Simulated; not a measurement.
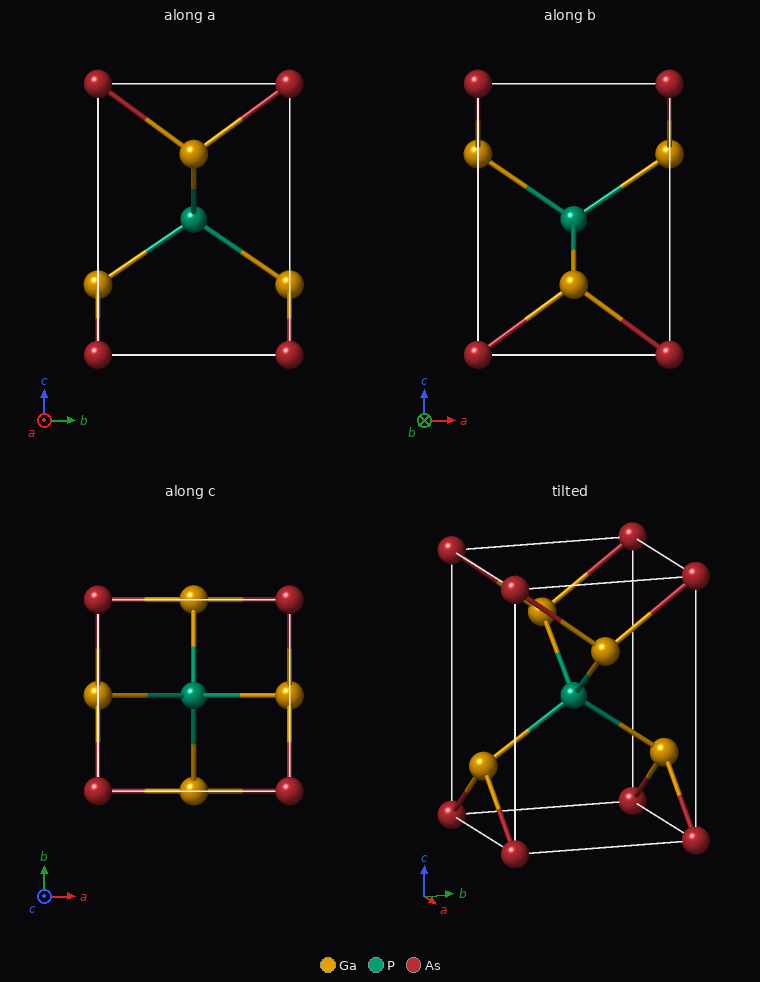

We look at a ball-and-stick model of the crystal along the a axis, along the b axis, along the c axis and slightly off an axis. The lines enclose the conventional unit cell; boundary atoms appear with their images.

Lattice parameters: a = 4.015 Å, b = 4.015 Å, c = 5.681 Å, α = 90.00°, β = 90.00°, γ = 90.00°. Put a along x and b in the xy plane.

Question: Turn the picture into a POSCAR file, with free fractional coordinates to two decimals.

Answer:
```
Ga P As
1.0
     4.015    0.000    0.000
     0.000    4.015    0.000
     0.000    0.000    5.681
Ga P As
2 1 1
Direct
  0.00 0.50 0.74
  0.50 0.00 0.26
  0.50 0.50 0.50
  0.00 0.00 0.00
```

The starting point was a structure type filled with these elements by a generator (whether the compound takes this form wasn't checked). The cell was then strained or its atoms displaced on purpose. It was relaxed at fixed volume with DFT PBE, scalar-relativistic, plane waves, PAW.

The PBE fixed-volume relaxation behind this (4 atoms in its input) took 36 s of wall time on one thread of AMD EPYC 7R43 (Zen 3), with a peak memory of 0.48 GiB. The host was shared with other jobs. The program was a development build.
